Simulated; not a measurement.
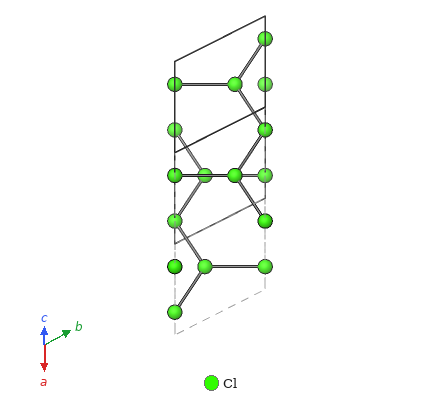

The structure, seen along [101]; the drawing may span several cells.

Given this structure, the geometry relaxed with DFT PBEsol, scalar-relativistic, plane waves, PAW; the starting structure was generated, so it need not be a known form of this composition, written in its standard cell:

```cif
data_structure
_symmetry_space_group_name_H-M 'P6_3/mmc'
_symmetry_Int_Tables_number 194
_cell_length_a 4.4026
_cell_length_b 4.4026
_cell_length_c 7.9002
_cell_angle_alpha 90.000
_cell_angle_beta 90.000
_cell_angle_gamma 120.000
_cell_volume 132.61
loop_
_atom_site_label
_atom_site_type_symbol
_atom_site_symmetry_multiplicity
_atom_site_Wyckoff_symbol
_atom_site_fract_x
_atom_site_fract_y
_atom_site_fract_z
_atom_site_occupancy
Cl1 Cl 2 b 0.00000 0.00000 0.25000 1
Cl2 Cl 2 d 0.33333 0.66667 0.75000 1
```

### Predict the [101] zone-axis pattern (200 kV, kinematic, B = 0.8 Å²).

The spots form a centred rectangular net whose two shortest vectors correspond to d = 3.81 Å and 3.43 Å, 63.2° apart. They are 0 1 0 and 1 0 -1. The pattern has symmetry 2mm. A glide plane extinguishes reflections such as 1 -2 -1, 1 1 -1; reflections such as 3 -3 -3, 3 0 -3 are allowed by the space group but vanish because the atoms sit on special positions.

Strongest reflections with d > 1.10 Å, one of each family (|F|² from tabulated Gaussian fits of the electron scattering factors, times a small damping for the curvature of the Ewald sphere):

```tsv
hkl	d (Å)	I (strongest = 100)
2 -1 -2	1.923	100
1 0 -1	3.434	50
0 3 0	1.271	29
0 1 0	3.813	18
1 2 -1	1.418	8
0 2 0	1.906	6
```

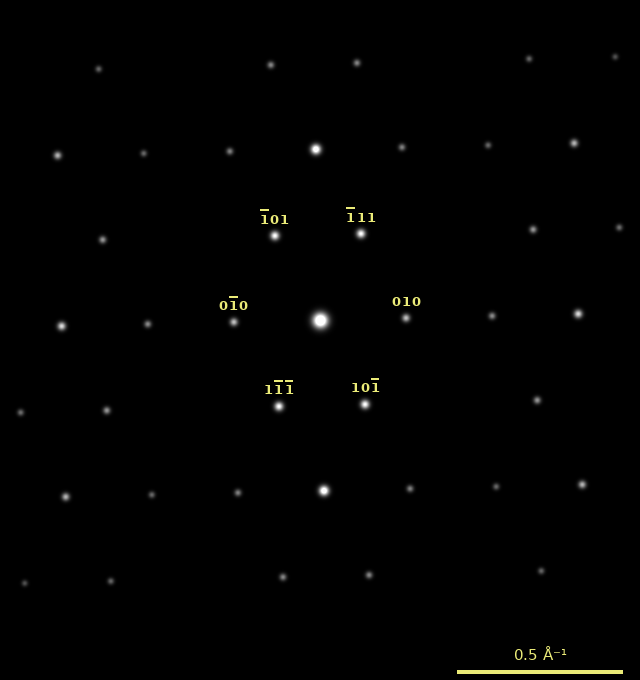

Calculated pattern, seen from the source side with [101] pointing towards the source.

The PBEsol cell relaxation behind this (4 atoms in its input) took 2.9 min of wall time on one thread (processor not recorded). The program was a development build.
